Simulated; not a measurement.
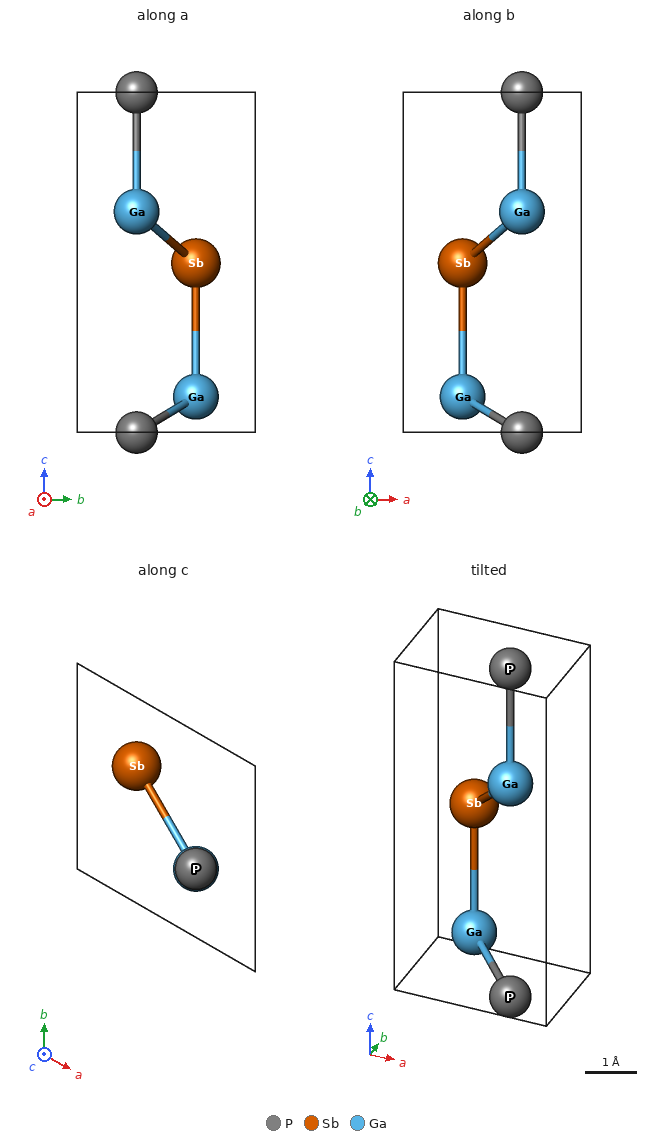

A ball-and-stick rendering, viewed along the a axis, along the b axis, along the c axis and slightly off an axis. The box is the conventional unit cell; atoms on or close to its faces, edges and corners are drawn wherever they repeat.

Lattice parameters: a = 4.086 Å, b = 4.086 Å, c = 6.757 Å, α = 90.00°, β = 90.00°, γ = 120.00°.

> Record the structure as a table of Wyckoff sites, with free fractional coordinates to two decimals.

Space group P3m1 (No. 156).
```
atom  site       x       y     z
   P    1c  0.6667  0.3333  0.00
  Sb    1b  0.3333  0.6667  0.50
  Ga    1c  0.6667  0.3333  0.65
  Ga    1b  0.3333  0.6667  0.10
```

The structure comes from a structure type filled with these elements by a generator (whether the compound takes this form wasn't checked). Earlier steps of the study, as a rule a relaxation of our own, may have changed the cell and positions, so they can lie some per cent off the listed ones. A calculation with the program used it as input.
